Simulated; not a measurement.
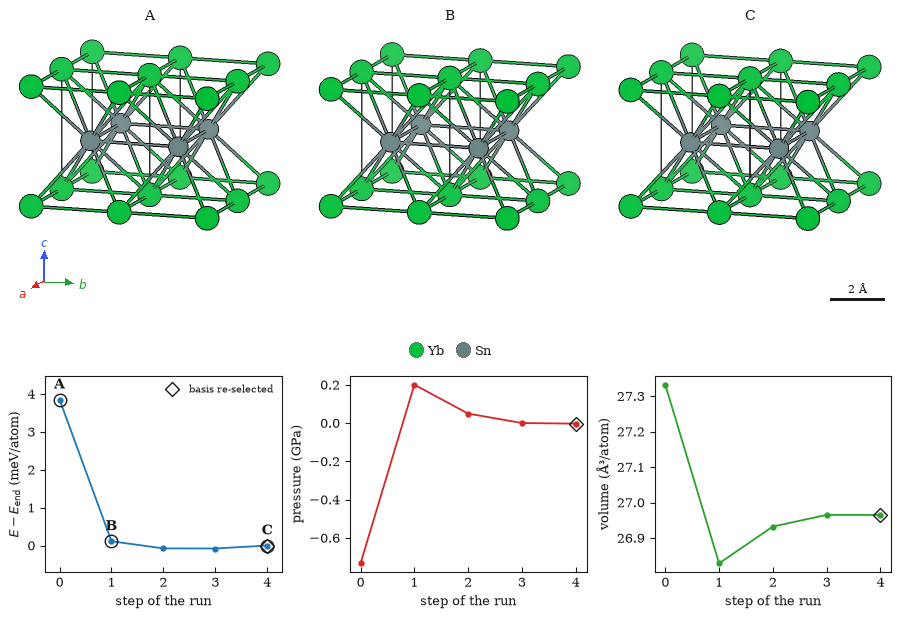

Frames of a relaxation of crystalline YbSn (a generated structure, set up in P4/mmm), marked on the history of the run. The picture is a ball-and-stick view of the cell of the calculation, repeated 2 × 2 × 1 with one cell outlined, seen slightly off an axis.

All numbers below come from DFT PBE, scalar-relativistic, plane waves, PAW.

Input file:
```yaml
crystal:
  lattice:
    - [3.46790085, 0.0, 0.0]
    - [0.0, 3.46790085, 0.0]
    - [0.0, 0.0, 4.54542719]
  atoms:
    - { symbol: Yb, position: [0.0, 0.0, 0.0] }
    - { symbol: Sn, position: [0.5, 0.5, 0.5] }
basis:
  ecutwfc: 420
kpoints:
  mp_grid: { grid: [10, 10, 8] }
hamiltonian:
  xc: pbe
scf:
  occupations: { method: gaussian, width: 0.05 }
output:
  forces: true
  stress: true
  eigenvalues: true
relax:
  adjacent_minimum: "off"
  f_tol: 0.005
  max_steps: 80
  cell: { stress_tol: 0.05 }
```

Command:
```bash
dft run input.yaml --threads 8 --pin off --max-ram 14336MiB --backend cpu --events-out ev --progress --plain --runs-dir out
```

Describe the path.

Over 3 accepted moves (4 points after the start) the energy falls by 3.9 meV per atom. All forces vanish by symmetry, so only the cell relaxes. Pressure: −0.73 GPa at the start and 0.00 GPa at the end. At 1 point the geometry stayed and the basis and grid were re-selected for the new cell (energy shift of 0.1 meV per atom at most each time). No atom moves by more than 0.005 Å relative to the cell. The drawn cell changes as follows: a = b 3.468 → 3.490 Å (+0.6 %), c 4.545 → 4.427 Å (−2.6 %); the volume changes by −1.3 %. Among the contacts that change: Yb1–Sn2 3.343 → 3.315 Å, Yb1–Yb1 3.468 → 3.490 Å, Sn2–Sn2 3.468 → 3.490 Å. The space group stays P4/mmm (No. 123). Cost: 5.8 s on 8 threads of Arm Neoverse V2 (shared host), peak memory 0.5 GiB. Energy changes below include the shifts from bases selected anew. From step 0 to 1: volume −1.8 %, energy −3.7 meV per atom. From step 1 to 4: volume +0.5 %, energy −0.1 meV per atom.

Limits of the set-up: 4f states are treated without a Hubbard U.
